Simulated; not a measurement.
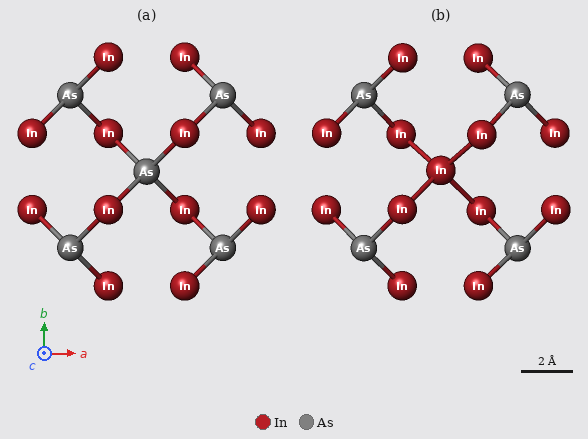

Left: perfect InAs. Right: the same region with one point defect, after relaxing the atoms in a supercell of 64 sites. Style: ball-and-stick. Shown: the atoms within 5.4 Å of one point, in a slice 5.0 Å thick across the line of sight, along the c axis.

All numbers below come from an electronic-structure code, DFT, PBEsol, PAW, plane waves. (plane-wave cutoff 420 eV; k-point mesh 1 × 1 × 1; mesh shifted by (0.25, 0.25, 0.25); collinear spin) Fermi-Dirac smearing of 0.01 eV. A uniform background neutralises the charged cell. The axes drawn are those of the host's conventional cell.

Question: Which defect is it?

Answer: An arsenic atom is replaced by indium.

The charge state of the cell is −1.

Question: How does the lattice respond?

Answer: In the host the As atom has 4 In at 2.64 Å; the In atom ends with 4 In at 2.67 to 2.77 Å. Of the host's atoms, an indium atom moves furthest from its site, by 0.14 Å. The cell's net moment is 1.00 μB.

Limits of the set-up: the cell is charged, on a uniform background, and energies carry no finite-size correction.

Run time: the PBEsol relaxation behind this (64 atoms in its input) took 19 s of wall time on one NVIDIA GB300 GPU, with 8 threads of Arm Neoverse V2. Command: `dft run in.yaml --threads 8 --pin off --max-ram 118750MiB --runs-dir r --events-out ev --progress --plain --backend cuda --devices 0,`. The machine was shared, and the program was a development build.
